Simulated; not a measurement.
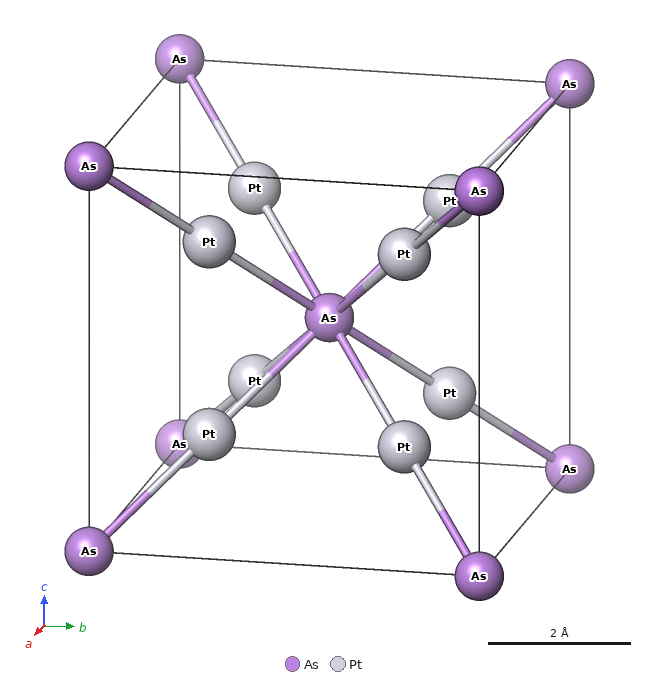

The image is a ball-and-stick drawing of a crystal, viewed slightly off an axis. The frame is the conventional unit cell; atoms at its boundary are shown with their periodic copies. Cell: a = 5.66 Å, b = 5.66 Å, c = 5.66 Å, α = 90.00°, β = 90.00°, γ = 90.00°.

The model was built from a structure type filled with these elements by a generator (whether the compound takes this form wasn't checked). Earlier steps of the study may have refined or changed the cell and positions. It was run through an electronic-structure code as a DFT input.

### Summary of the structure:

The material is AsPt4. It is body-centred cubic, space group Im-3m (No. 229). One cell contains 2 As, 8 Pt, 10 atoms in all. Each As atom has eight Pt in a cubic arrangement at about 2.5 Å around it. About every Pt there are two As in a linear arrangement at about 2.5 Å. Some metal-metal contacts may not be counted. The bonds build a three-dimensional framework.

Theory: DFT PBE, scalar-relativistic, plane waves, PAW. Numerical settings: an energy cutoff of 420 eV, k-points about 0.16 Å⁻¹ apart, Gaussian smearing of 0.1 eV, no spin polarisation.

### How large a gap does the method give, if there is one?

No gap: in this calculation bands cross the Fermi level.

### What net charge does each kind of atom have (Bader)?

As +0.47 e; Pt -0.12 e.

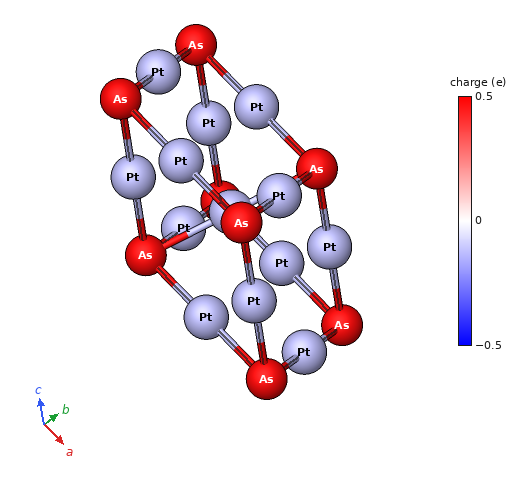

The atoms coloured by those charges. The run's cell of 5 atoms is drawn, so axes and origin can differ from the first picture.

### Is this the optimised geometry for these settings?

Yes. All forces vanish to within 0.01 eV/Å. The pressure is 0.0 GPa, close to zero.

Time and hardware: the PBE single point behind this (5 atoms in its input) needed 70 s of wall time on one thread of Intel Xeon at 2.7 GHz, with a peak memory of 0.57 GiB. Command: `dft run input.yaml --threads 1 --pin off --max-ram 2560MiB --backend cpu --events-out ev --progress --plain --runs-dir out`. The host was shared, and the program was a development build.
